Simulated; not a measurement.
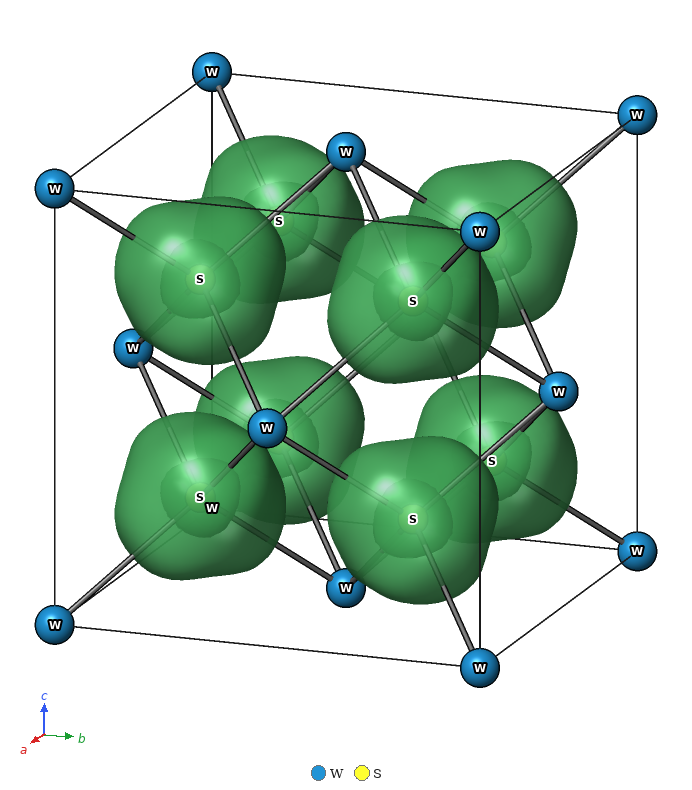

Figure 1: WS₂. Isosurface of the ELF at 0.65 (green), seen slightly off an axis. Core shells and regions of very low density are left out. Sticks mark near contacts.

Space group Fm-3m.

Theory: DFT, PBE, PAW with the program's default frozen-core files, scalar-relativistic.

Core electrons are frozen (PAW), and the valence fields are smoothed inside the atomic spheres.

Input file:

```
crystal:
  lattice:
    - [0.0, 2.937189484, 2.937189484]
    - [2.937189484, 0.0, 2.937189484]
    - [2.937189484, 2.937189484, 0.0]
  atoms:
    - { symbol: W, position: [0.0, 0.0, 0.0] }
    - { symbol: S, position: [0.25, 0.25, 0.25] }
    - { symbol: S, position: [0.75, 0.75, 0.75] }
kpoints:
  mp_grid: { grid: [11, 11, 11] }
  band_path:
    path:
      - [0.0, 0.0, 0.0]
      - [0.5, 0.0, 0.5]
      - [0.625, 0.25, 0.625]
      - [0.375, 0.375, 0.75]
      - [0.0, 0.0, 0.0]
      - [0.5, 0.5, 0.5]
      - [0.5, 0.25, 0.75]
      - [0.5, 0.0, 0.5]
    npoints: 14
scf:
  occupations: { method: fermi_dirac, width: 0.08 }
hamiltonian:
  xc: pbe
  pseudopotentials: { kind: paw }
output:
  forces: true
  stress: true
  eigenvalues: true
  efg: { contact_densities: true }
  populations: true
  bader: true
  dos: { projected: true, de: 0.2, e_range: [-14, 8] }
  write_density: true
  write_potential: true
  elf: true
  volumetric_format: npy
```

Launched as:

```sh
dft run input.yaml --threads 1 --pin off --max-ram 3072MiB --backend cpu --events-out ev --progress --plain --runs-dir out
```

Below, planes, directions and counts refer to the conventional cell (a = 5.87 Å, b = 5.87 Å, c = 5.87 Å, α = 90.00°, β = 90.00°, γ = 90.00°).

Q: Where are the electrons localised?

A: The ELF exceeds this value in eight regions wrapped around S (the valence shell of each), counted in one cell of 12 atoms. Regions shared between cells count once. Profiles from the grid: W–S (2.54 Å): the ELF peaks at about 0.90 in the valence shell of S, 0.8 Å from its nucleus, and is about 0.45 at the midpoint.

Q: Does the calculation give a band gap?

A: It has no gap at the Fermi level in this calculation; for some compounds with open d or f shells that is a failure of the functional, or of the magnetic order tried, and not a property.

The run behind this (3 atoms in its input) took 16 s on one thread of Intel Xeon 6975P-C (Granite Rapids), with a peak memory of 0.44 GiB. The host was shared with other jobs. The program was a development build.
